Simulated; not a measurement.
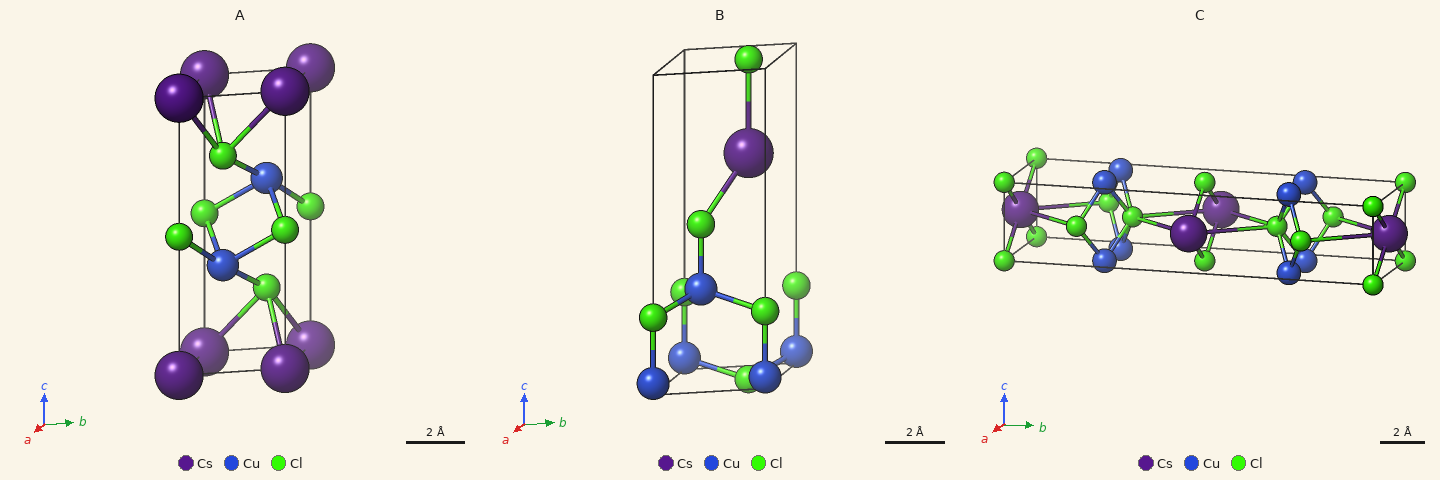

Three structures of CsCu2Cl3, each relaxed to rest (conventional cells in solid outline, small ones repeated, each panel with its own scale). Method: DFT, PBEsol, plane waves, PAW, without spin polarisation.

### Give the type and space group of each panel.

A: 6 atoms a cell on a primitive hexagonal lattice, P-3m1; B: 6 atoms a cell on a primitive hexagonal lattice, P3m1; C: 12 atoms a cell on a base-centred orthorhombic lattice, Cmmm.

### Which of these is lowest in energy, and how far above it do the others lie?

B, then A (+46 meV/atom) and C (+99 meV/atom), energies at zero smearing.

### Collect the results in a table.

| panel | structure | E − E(lowest) (meV/atom) | volume (Å³/atom) | gap (eV) |
| --- | --- | --- | --- | --- |
| B | P3m1 | 0 | 25.0 | 0.41 |
| A | P-3m1 | 46 | 21.1 | 0.86 |
| C | Cmmm | 99 | 27.8 | 0.61 |

Some of these may be structure types tried for this composition rather than known phases, and the most stable form need not be among them. Gaps are taken on the k-mesh, the band path or extra points of each run.

Timing: 3 timed runs behind this (PBEsol relaxation; inputs of 6 atoms) took 27 s to 2.5 min of wall time each, on 2 threads of various Arm Neoverse and Intel Xeon processors. The hosts were shared, so the times are rough. The program was a development build.
